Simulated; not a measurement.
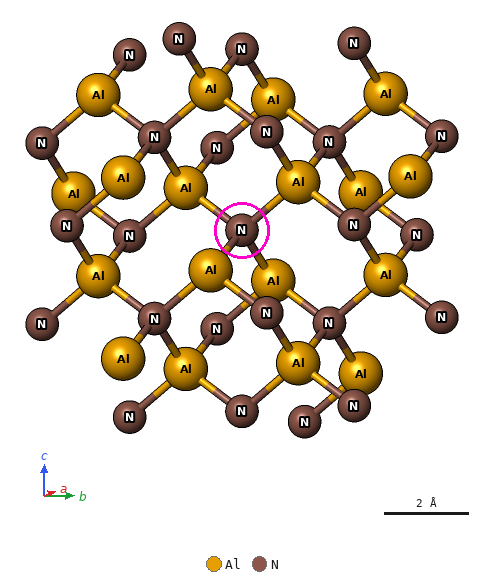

Perfect AlN. The picture is a ball-and-stick view of the atoms within 5.4 Å of one point, in a slice 5.0 Å thick across the line of sight, seen from a free direction.

Level of theory: DFT, PBEsol, PAW, plane waves. Settings: plane-wave cutoff 420 eV; k-point mesh 1 × 1 × 1; mesh shifted by (0.25, 0.25, 0.25); collinear spin. Fermi-Dirac smearing of 0.01 eV. A uniform background neutralises the charged cell. The axes drawn are those of the host's conventional cell.

A nitrogen atom is replaced by aluminium at the ringed place, in charge state +1. The supercell has 64 sites, and the atoms are relaxed at the host's cell.

Question: Predict the relaxed surroundings of the defect.

Answer: In the host the N atom has 4 Al at 1.90 Å; the Al atom ends with 3 N at 2.00 to 2.07 Å, 3 Al at 2.26 to 2.33 Å. Of the host's atoms, an aluminium atom moves furthest from its site, by 0.36 Å. The Al atom itself moves about 1.44 Å from where it was put, the exact value depending on how a shift of the host is counted. The cell's net moment is 1.00 μB.

The relaxed defect, seen from the same direction:

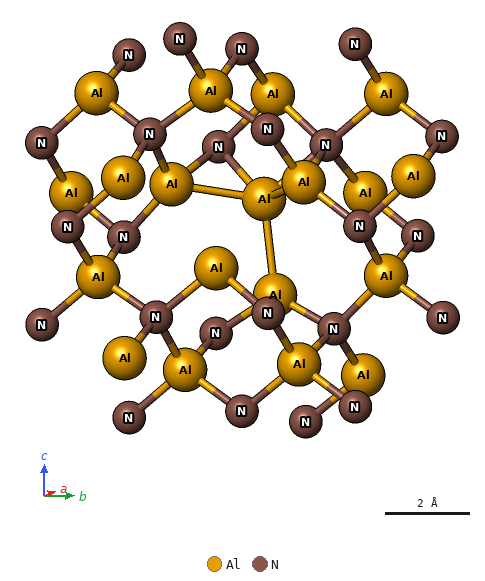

Limits of the set-up: the cell is charged, on a uniform background, and energies carry no finite-size correction.

The PBEsol relaxation behind this (64 atoms in its input) needed 13 s (wall time) on one NVIDIA GB200 GPU, with 8 threads of Arm Neoverse V2. The command was `dft run in.yaml --threads 8 --pin off --max-ram 118750MiB --runs-dir r --events-out ev --progress --plain --backend cuda --devices 0, --max-vram 170GiB`. The machine was shared with other jobs. The program was a development build.
